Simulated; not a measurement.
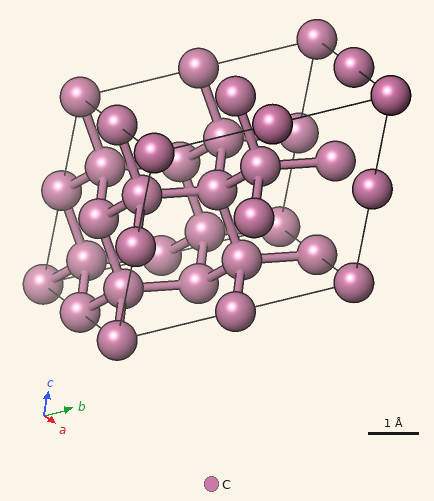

Starting frame of a dynamics run of a 16-atom cell of C. The cell was cut from the diamond crystal. A ball-and-stick model of the reduced simulation cell, seen slightly off an axis. Bonds to atoms that aren't drawn are left out. Lengths and directions refer to the drawn axes.

These are results of DFT PBE, scalar-relativistic, plane waves, PAW, not measurements.

Input
```yaml
crystal:
  lattice:
    - [0.0, 3.68524, 3.68524]
    - [3.68524, 0.0, 3.68524]
    - [3.68524, 3.68524, 0.0]
  atoms:
    - { symbol: C, position: [0.0, 0.0, 0.0] }
    - { symbol: C, position: [0.125, 0.125, 0.125] }
    - { symbol: C, position: [0.0, 0.0, 0.5] }
    - { symbol: C, position: [0.125, 0.125, 0.625] }
    - { symbol: C, position: [0.0, 0.5, 0.0] }
    - { symbol: C, position: [0.125, 0.625, 0.125] }
    - { symbol: C, position: [0.0, 0.5, 0.5] }
    - { symbol: C, position: [0.125, 0.625, 0.625] }
    - { symbol: C, position: [0.5, 0.0, 0.0] }
    - { symbol: C, position: [0.625, 0.125, 0.125] }
    - { symbol: C, position: [0.5, 0.0, 0.5] }
    - { symbol: C, position: [0.625, 0.125, 0.625] }
    - { symbol: C, position: [0.5, 0.5, 0.0] }
    - { symbol: C, position: [0.625, 0.625, 0.125] }
    - { symbol: C, position: [0.5, 0.5, 0.5] }
    - { symbol: C, position: [0.625, 0.625, 0.625] }
basis:
  ecutwfc: 420.0
kpoints:
  mp_grid: { grid: [3, 3, 3] }
hamiltonian:
  xc: pbe
scf:
  occupations: { method: fermi_dirac, width: 0.24 }
  lower_state_search: "off"
md:
  timestep: 0.75
  n_steps: 100
  ensemble: nvt_langevin
  temperature: 2800.0
  initial_velocities: maxwell_boltzmann
  seed: 668945
  friction: 0.02
```

Command:
```bash
dft run input.yaml --threads 1 --pin off --max-ram 3072MiB --backend cpu --events-out ev --progress --plain --runs-dir out
```

Question: What does the trajectory do?

Answer: Over the second half the temperature averages 2158 K (spread ±238 K). The potential energy still changes at the end, so equilibrium isn't shown. The potential energy in the second half lies on average 278 meV per atom above the first frame. In the second half of the run the atoms are, in the root-mean-square, this far from where they began (common drift taken out): C 0.14 Å. The run lasts only 75 fs, too short to tell vibration from diffusion.

Along the run (each row but the first and the last is the mean over the interval that it begins):

```
time (fs)  potential energy (meV/atom)  T (K)
      0.0                          0.0   2625
      7.5                        289.1   1282
     15.0                        248.5   1835
     22.5                        241.3   2218
     30.0                        292.2   2176
     37.5                        264.8   2460
     45.0                        335.3   2064
     52.5                        300.0   2035
     60.0                        210.4   2240
     67.5                        280.0   2018
     75.0                        278.1   1917
```

The paths of the atoms, magnified 2 times:

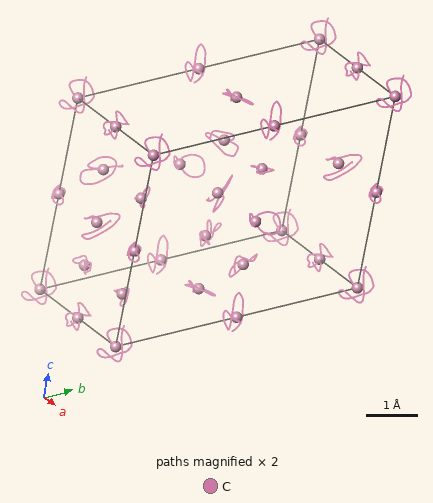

Cost: 8 min on 1 thread of Arm Neoverse V2, with other jobs on the host, peak memory 0.4 GiB.
